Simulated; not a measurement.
## Geometry relaxation, with input and output: Al5InAs6 (part 2 of 2)

The same run, continued: Al5InAs6 (P3m1, 12 atoms in the cell); DFT PBE, scalar-relativistic, plane waves, PAW, no spin polarisation; cutoff 420 eV, 12×12×2 k-mesh, Gaussian smearing of 0.02 eV. The structure was made by a generator, so it may or may not be a known phase.

Geometry of the input (Å; fractional positions):
```
4.0912  0.0000  0.0000
-2.0456  3.5431  0.0000
0.0000  0.0000  20.1859
Al 0.6667  0.3333  0.1668
Al 0.6667  0.3333  0.4934
Al 0.6667  0.3333  0.8397
Al 0.3333  0.6667  0.0033
Al 0.3333  0.6667  0.3302
In 0.3333  0.6667  0.6683
As 0.6667  0.3333  0.2901
As 0.6667  0.3333  0.6158
As 0.6667  0.3333  0.9631
As 0.3333  0.6667  0.1266
As 0.3333  0.6667  0.4536
As 0.3333  0.6667  0.8001
```

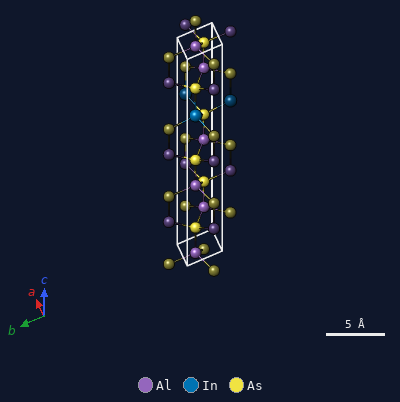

Fig. 1: The geometry at step 2 of the log (ball-and-stick view of the cell of the calculation, seen at an oblique angle; neighbours outside the cell are drawn fainter).

What the program printed, continued
```
SCF iter   1: F=—  HF=-37427.279493 eV  |F-HF|=—  |Δ(HF+E_count)|=         —  Δρ=5.83e-6  dr2=5.85e-8  ethr=8.08e-8  ⟨swp⟩=3.3  Hψ=17584  notcnv=0
preconditioner: auto → Resta (q_TF=auto, 2.344 Å⁻¹)  ε∞=3.9  [insulator: Δε(μ)=0.927 eV  Ē_g=9.738 eV  σ=0.020 eV  W_gap=1.00  n_scr=68 (ndim 8)  ℏωp=16.5 eV  f_vac=0.030  D(μ)=0.00/eV (n_scr^D=0)  ε∞_Penn≈3.9]
SCF iter   2: F=—  HF=-37427.279622 eV  |F-HF|=—  |Δ(HF+E_count)|=   1.29e-4  Δρ=3.06e-6  dr2=2.10e-8  ethr=4.95e-11  ⟨swp⟩=3.0  Hψ=5539  notcnv=0
SCF iter   3: F=—  HF=-37427.279622 eV  |F-HF|=—  |Δ(HF+E_count)|=   2.39e-7  Δρ=1.76e-6  dr2=6.30e-9  ethr=1.78e-11  ⟨swp⟩=1.9  Hψ=3056  notcnv=0
SCF iter   4: F=—  HF=-37427.279622 eV  |F-HF|=—  |Δ(HF+E_count)|=   9.79e-8  Δρ=3.95e-7  dr2=1.89e-9  ethr=5.34e-12  ⟨swp⟩=2.0  Hψ=3579  notcnv=0
SCF iter   5: F=—  HF=-37427.279622 eV  |F-HF|=—  |Δ(HF+E_count)|=  6.40e-10  Δρ=3.03e-7  dr2=3.53e-10  ethr=1.60e-12  ⟨swp⟩=2.0  Hψ=3182  notcnv=0
SCF iter   6: F=-37427.279622 eV  HF=-37427.279622 eV  |F-HF|=3.64e-11  |Δ(HF+E_count)|=   1.96e-9  Δρ=9.41e-8  dr2=3.47e-11  ethr=1.00e-12  ⟨swp⟩=6.2  Hψ=11079  notcnv=0
SCF 4 converged in 6 iterations: F = -37427.279622 eV  dr2 = 3.47e-11
relax step   4: F+E_penalty+E_count = -37427.27962213 eV  Δ(F+E_penalty+E_count) = -1.046e-4 eV  max|allowed force component| = 1.286e-3 eV/Å  Δτ_max = 0.0000 Å  P = -0.001 GPa  Ω = 293.115 Å³  stress off target by 1.64e-3 GPa  SCF on the basis re-selected at this cell (its energy is not comparable with the rows above)  (6 SCF iters)
basis re-selected at this cell: Δ(F+E_penalty+E_count) = -1.046e-4 eV, ΔP = +0.000 GPa vs the last step (what re-selecting the basis moved, of the pressure what is left beyond the Pulay correction that the steps carried, after the strain that the cell walked since its last selection, with what the two solves' SCF thresholds leave and, on support functions, any second-order correction that the steps lacked; it is no measure of the basis error at this ecutwfc). The dense FFT grid was sized anew with the basis: this SCF ran on 30×30×144 points, the steps before it on 30×30×135, so part of this shift can come from that change (see relax.cell in the input reference). This SCF's stress stands 1.64e-3 GPa from its target on what of the cell is left free (relax.cell.stress_tol is 5.00e-2 GPa) and its largest allowed force component is 1.29e-3 eV/Å (relax.f_tol is 1.00e-2 eV/Å): within both
SCF converged after 6 iterations
Free energy (F): -37427.279622 eV
Harris-Foulkes:  -37427.279622 eV  (|F-HF|=3.64e-11)
Internal energy: -37427.279622 eV  (E = F + TS)
E sigma→0 (E₀):  -37427.279622 eV
Fermi energy:    7.155296 eV
--- Per-component energies (eV) ---
  E_band       = -1692.127039
  E_kinetic    = 974.345964
  E_local      = -15055.059799  (includes V_loc(G=0)·N_el)
  E_nonlocal   = -3603.766634
  E_hartree    = 7822.017379
  E_xc         = -887.015862
  E_vxc        = -716.901423  (∫ρ·V_xc dr)
  E_paw        = -17505.969721  (= ΣΔE_a)
  E_vpaw       = 1065.219941  (= ΣTr[D̂ρ^β])
  E_aug_tail   = 0.000068  (compensation charges beyond the density's cutoff)
  E_ewald      = -9171.831017
  E_smearing   = -0.000000  (= −TS)
  E_closure    = 0.000000  (closes the sum)
  Σ components = -37427.279622   (vs F -37427.279622, Δ=0.00e0)
--- Forces (eV/Å), atoms counted from 1 ---
  atom   1  Al     0.00000000    -0.00000000    -0.00075737
  atom   2  Al     0.00000000    -0.00000000    -0.00128541
  atom   3  Al     0.00000000    -0.00000000     0.00030351
  atom   4  Al     0.00000000     0.00000000    -0.00080501
  atom   5  Al     0.00000000     0.00000000    -0.00091561
  atom   6  In     0.00000000     0.00000000     0.00053357
  atom   7  As     0.00000000    -0.00000000     0.00075240
  atom   8  As     0.00000000    -0.00000000    -0.00030935
  atom   9  As     0.00000000    -0.00000000     0.00058104
  atom  10  As     0.00000000     0.00000000     0.00088766
  atom  11  As     0.00000000     0.00000000     0.00111971
  atom  12  As     0.00000000     0.00000000    -0.00010288
  max |Σ_I F_I| component: 2.26e-6 eV/Å
--- Stress (GPa, compression-positive) ---
       -0.001639      -0.000000       0.000000
        0.000000      -0.001639      -0.000000
        0.000000      -0.000000       0.000345
  P = ⅓ Tr σ = -0.0010 GPa (-0.010 kbar)
--- Band table (eV; the first three rows and the last of 38) ---
  k-point 0: bands = ["-28.3788", "-28.3670", "-28.3670", "-28.3461", "-28.3461", "-28.2681", "-28.2677", "-28.2677", "-28.2591", "-28.2591", "-28.2548", "-28.2546", "-28.2546", "-28.2458", "-28.2458", "-28.2401", "-28.2398", "-28.2398", "-28.2311", "-28.2311", "-28.2265", "-28.2262", "-28.2262", "-28.2175", "-28.2175", "-28.1243", "-28.1239", "-28.1239", "-28.1143", "-28.1143", "-7.7273", "-7.6747", "-7.6747", "-7.5575", "-7.5575", "-5.4346", "-5.1951", "-5.1466", "-4.5387", "-4.5274", "-4.0958", "0.7656", "1.6973", "1.8576", "3.9506", "4.1242", "5.2458", "5.2458", "5.4114", "5.4114", "5.5850", "5.5850", "5.8966", "5.8966", "6.0666", "6.0666", "6.1481", "6.6919", "6.6919", "7.6184", "7.7553", "8.0371", "8.3075", "8.7658", "8.9116", "10.1201", "10.1201", "10.3491", "10.3491", "10.5390", "10.5566"]
  k-point 1: bands = ["-28.3788", "-28.3670", "-28.3670", "-28.3461", "-28.3461", "-28.2681", "-28.2677", "-28.2677", "-28.2591", "-28.2591", "-28.2548", "-28.2546", "-28.2546", "-28.2458", "-28.2458", "-28.2401", "-28.2398", "-28.2398", "-28.2311", "-28.2311", "-28.2265", "-28.2262", "-28.2262", "-28.2175", "-28.2175", "-28.1243", "-28.1239", "-28.1239", "-28.1143", "-28.1143", "-7.7273", "-7.6747", "-7.6747", "-7.5575", "-7.5575", "-5.3938", "-5.3363", "-4.8937", "-4.8638", "-4.2397", "-4.2117", "0.9816", "1.1007", "2.7254", "2.9097", "5.2548", "5.2548", "5.2571", "5.3647", "5.3793", "5.3793", "5.6414", "5.6414", "5.8348", "5.8348", "6.0974", "6.0974", "6.6893", "6.6893", "7.7668", "7.9672", "8.2219", "8.3809", "8.5048", "8.7217", "10.1350", "10.1350", "10.2881", "10.2881", "10.4368", "10.6721"]
  k-point 2: bands = ["-28.3787", "-28.3670", "-28.3670", "-28.3461", "-28.3460", "-28.2681", "-28.2677", "-28.2677", "-28.2591", "-28.2591", "-28.2548", "-28.2546", "-28.2545", "-28.2459", "-28.2458", "-28.2401", "-28.2398", "-28.2397", "-28.2311", "-28.2311", "-28.2265", "-28.2262", "-28.2262", "-28.2175", "-28.2175", "-28.1243", "-28.1239", "-28.1238", "-28.1143", "-28.1143", "-7.7319", "-7.6760", "-7.6709", "-7.5599", "-7.5570", "-5.3770", "-5.1411", "-5.0870", "-4.4921", "-4.4754", "-4.0532", "0.8127", "1.7126", "1.8759", "3.8443", "4.0075", "4.7309", "4.9408", "5.1283", "5.1462", "5.3012", "5.4801", "5.5397", "5.5787", "5.8144", "5.9952", "6.0210", "6.2043", "6.5961", "8.1617", "8.2490", "8.4956", "8.7569", "9.1731", "9.2500", "9.9920", "10.1102", "10.2757", "10.2758", "10.5389", "10.7480"]
  k-point 37: bands = ["-28.3781", "-28.3672", "-28.3671", "-28.3456", "-28.3454", "-28.2675", "-28.2675", "-28.2673", "-28.2590", "-28.2590", "-28.2544", "-28.2541", "-28.2541", "-28.2458", "-28.2458", "-28.2396", "-28.2394", "-28.2393", "-28.2311", "-28.2311", "-28.2260", "-28.2259", "-28.2258", "-28.2175", "-28.2174", "-28.1238", "-28.1237", "-28.1237", "-28.1140", "-28.1140", "-7.8313", "-7.6440", "-7.6426", "-7.5633", "-7.5596", "-3.8136", "-3.8021", "-3.7831", "-3.7677", "-3.7270", "-3.2567", "0.9816", "1.0183", "1.2784", "1.3085", "1.3428", "1.3737", "2.4365", "2.5636", "2.9944", "3.1624", "3.7749", "3.9603", "4.0057", "4.0323", "4.1195", "4.1344", "4.9579", "5.0636", "8.7002", "8.8815", "8.9482", "8.9661", "10.3478", "10.6339", "10.6993", "10.7803", "10.7882", "10.9958", "12.2814", "12.3856"]
--- Relaxed structure (3 steps of the walk, 3 accepted, 1 SCFs on fresh bases) ---
  F+E_penalty+E_count = -37427.27962213 eV   max|allowed force component| = 1.286e-3 eV/Å   (the final SCF, on the basis selected at the relaxed cell)
  cell:  # Å, volume = 293.1154 Å³
    - [4.0914711743599765, -1.8989692567725612e-33, 5.1015231280792015e-19]
    - [-2.0457355871799883, 3.5433179758474895, -2.5507615640396335e-19]
    - [2.517078914665375e-18, -1.7958145894827703e-32, 20.218501964285284]
  atoms:
    - { symbol: Al, position: [0.6666666666666665, 0.33333333333333326, 0.16681725781254483] }
    - { symbol: Al, position: [0.6666666666666665, 0.33333333333333326, 0.49336682642927876] }
    - { symbol: Al, position: [0.6666666666666665, 0.33333333333333326, 0.8398798857531874] }
    - { symbol: Al, position: [0.3333333333333332, 0.6666666666666665, 0.0034041652359040556] }
    - { symbol: Al, position: [0.3333333333333332, 0.6666666666666665, 0.33025706479498845] }
    - { symbol: In, position: [0.3333333333333332, 0.6666666666666665, 0.6682431142662794] }
    - { symbol: As, position: [0.6666666666666665, 0.33333333333333326, 0.2899895103929215] }
    - { symbol: As, position: [0.6666666666666665, 0.33333333333333326, 0.6156930776940146] }
    - { symbol: As, position: [0.6666666666666665, 0.33333333333333326, 0.9631459634205334] }
    - { symbol: As, position: [0.3333333333333332, 0.6666666666666665, 0.1265760171250696] }
    - { symbol: As, position: [0.3333333333333332, 0.6666666666666665, 0.4534422007390299] }
    - { symbol: As, position: [0.3333333333333332, 0.6666666666666665, 0.8001848361362476] }
```

Trajectory as extended XYZ (Å, eV, eV/Å), 4 frames, from step=1 to step=4
```
12
Lattice="4.0912 0.0000 0.0000 -2.0456 3.5431 0.0000 0.0000 0.0000 20.1859" Properties=species:S:1:pos:R:3:forces:R:3 step=1 energy=-37427.27922 pressure_GPa=0.11
Al    2.0456    1.1810    3.3670    0.0000   0.0000  -0.0017
Al    2.0456    1.1810    9.9603    0.0000   0.0000  -0.0101
Al    2.0456    1.1810   16.9510    0.0000   0.0000   0.0029
Al    0.0000    2.3621    0.0666    0.0000   0.0000   0.0089
Al    0.0000    2.3621    6.6663    0.0000   0.0000   0.0077
In    0.0000    2.3621   13.4894    0.0000   0.0000  -0.0182
As    2.0456    1.1810    5.8551    0.0000   0.0000  -0.0014
As    2.0456    1.1810   12.4300    0.0000   0.0000   0.0027
As    2.0456    1.1810   19.4417    0.0000   0.0000  -0.0069
As    0.0000    2.3621    2.5558    0.0000   0.0000  -0.0054
As    0.0000    2.3621    9.1556    0.0000   0.0000  -0.0052
As    0.0000    2.3621   16.1502    0.0000   0.0000   0.0269
12
Lattice="4.0904 0.0000 0.0000 -2.0452 3.5424 0.0000 0.0000 0.0000 20.2359" Properties=species:S:1:pos:R:3:forces:R:3 step=2 energy=-37427.27929 pressure_GPa=-0.02
Al    2.0452    1.1808    3.3767    0.0000   0.0000  -0.0062
Al    2.0452    1.1808    9.9820    0.0000   0.0000  -0.0073
Al    2.0452    1.1808   16.9997    0.0000   0.0000  -0.0115
Al    0.0000    2.3616    0.0713    0.0000   0.0000  -0.0073
Al    0.0000    2.3616    6.6829    0.0000   0.0000  -0.0085
In    0.0000    2.3616   13.5211    0.0000   0.0000   0.0207
As    2.0452    1.1808    5.8669    0.0000   0.0000   0.0074
As    2.0452    1.1808   12.4548    0.0000   0.0000   0.0206
As    2.0452    1.1808   19.4915    0.0000   0.0000   0.0088
As    0.0000    2.3616    2.5614    0.0000   0.0000   0.0070
As    0.0000    2.3616    9.1733    0.0000   0.0000   0.0066
As    0.0000    2.3616   16.1953    0.0000   0.0000  -0.0301
12
Lattice="4.0915 0.0000 0.0000 -2.0457 3.5433 0.0000 0.0000 0.0000 20.2185" Properties=species:S:1:pos:R:3:forces:R:3 step=3 energy=-37427.27952 pressure_GPa=-0.00
Al    2.0457    1.1811    3.3728    0.0000   0.0000  -0.0008
Al    2.0457    1.1811    9.9751    0.0000   0.0000  -0.0013
Al    2.0457    1.1811   16.9811    0.0000   0.0000   0.0003
Al    0.0000    2.3622    0.0688    0.0000   0.0000  -0.0008
Al    0.0000    2.3622    6.6773    0.0000   0.0000  -0.0009
In    0.0000    2.3622   13.5109    0.0000   0.0000   0.0005
As    2.0457    1.1811    5.8632    0.0000   0.0000   0.0008
As    2.0457    1.1811   12.4484    0.0000   0.0000  -0.0003
As    2.0457    1.1811   19.4734    0.0000   0.0000   0.0006
As    0.0000    2.3622    2.5592    0.0000   0.0000   0.0009
As    0.0000    2.3622    9.1679    0.0000   0.0000   0.0011
As    0.0000    2.3622   16.1785    0.0000   0.0000  -0.0001
12
Lattice="4.0915 0.0000 0.0000 -2.0457 3.5433 0.0000 0.0000 0.0000 20.2185" Properties=species:S:1:pos:R:3:forces:R:3 step=4 energy=-37427.27962 pressure_GPa=-0.00
Al    2.0457    1.1811    3.3728    0.0000   0.0000  -0.0008
Al    2.0457    1.1811    9.9751    0.0000   0.0000  -0.0013
Al    2.0457    1.1811   16.9811    0.0000   0.0000   0.0003
Al    0.0000    2.3622    0.0688    0.0000   0.0000  -0.0008
Al    0.0000    2.3622    6.6773    0.0000   0.0000  -0.0009
In    0.0000    2.3622   13.5109    0.0000   0.0000   0.0005
As    2.0457    1.1811    5.8632    0.0000   0.0000   0.0008
As    2.0457    1.1811   12.4484    0.0000   0.0000  -0.0003
As    2.0457    1.1811   19.4734    0.0000   0.0000   0.0006
As    0.0000    2.3622    2.5592    0.0000   0.0000   0.0009
As    0.0000    2.3622    9.1679    0.0000   0.0000   0.0011
As    0.0000    2.3622   16.1785    0.0000   0.0000  -0.0001
```

Key numbers

- outcome: converged
- space group (tolerance 0.01 Å): P3m1 (156)
- electrons treated: 118
- free energy: −37427.2796 eV
- Fermi energy: 7.155 eV
- gap on the k-point mesh: 0.93 eV
- pressure: 0.00 GPa
- final volume: 293.12 Å³
- largest force (length of the vector) at the end: 0.001 eV/Å
- final cell: a = 4.091 Å, b = 4.091 Å, c = 20.219 Å, α = 90.00°, β = 90.00°, γ = 120.00°
- hardware: 1 thread of Arm Neoverse V1, 24 GiB of memory available, shared host
- wall time: 6.3 min
- peak memory: 0.91 GiB
